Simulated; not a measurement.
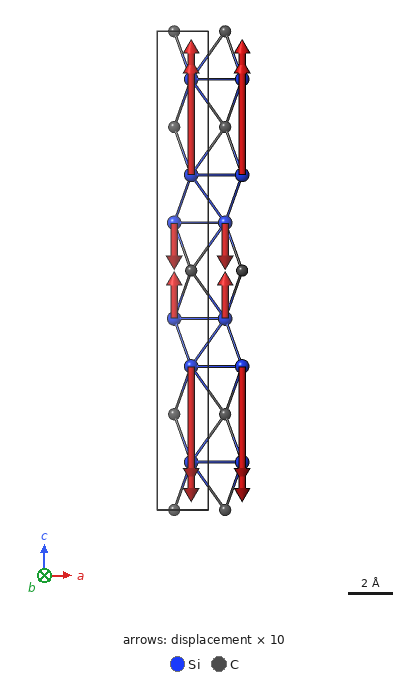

A relaxation of a crystal of Si₃C₂ (a generated structure, set up in P-6m2) (coarse preliminary run). The starting structure is drawn; red arrows show the displacements (the part carried along by the change of the cell is left out), 10 times their true length.

Style: ball-and-stick. Shown: the cell of the calculation, repeated 2 × 1 × 1 with one cell outlined, along the b axis.

Theory: DFT PBE, scalar-relativistic, plane waves, PAW. Settings: plane-wave cutoff 420 eV; k-point mesh 6 × 6 × 1; occupations gaussian; smearing width 0.1 eV; no spin polarisation; cell and atoms relaxed; force threshold 0.04 eV/Å; at most 70 steps.

### Atoms of which element are displaced furthest, and by how much?

Silicon: up to 0.54 Å, against 0.03 Å for carbon.

### Describe the change and its energy.

The largest moves relative to the cell, 0.54 Å, are those of Si atoms. Largest moves by element: Si 0.54 Å, C 0.03 Å. The volume changes by −26.2 %, with a = b 2.724 → 2.918 Å (+7.1 %), c 22.159 → 14.256 Å (−35.7 %). Among the contacts that change: Si–Si 4.432 → 2.411 Å, Si–Si 4.432 → 2.477 Å, Si–Si 4.432 → 2.500 Å, C–Si 2.717 → 1.916 Å. Among the angles between lasting bonds that change: Si–Si–Si 60.2° → 63.9°. The space group stays P-6m2 (No. 187). Over 13 accepted moves (14 points after the start) the energy falls by 14.925 eV per cell of the calculation. Largest force component: 1.9 eV/Å at the start, 0.017 eV/Å at the end. Pressure: −16.20 GPa at the start and 0.10 GPa at the end. The SCF was repeated once at an unchanged geometry on a basis and grid sized afresh for the cell, which shifted the energy by 11.2 meV per cell of the calculation at most. The run took 49 s on 1 thread of Intel(R) Xeon(R) Processor @ 2.70GHz, with other jobs on the host, peak memory 0.38 GiB.

Limits of the set-up: the k-point mesh may be coarse for a cell with partly filled bands.
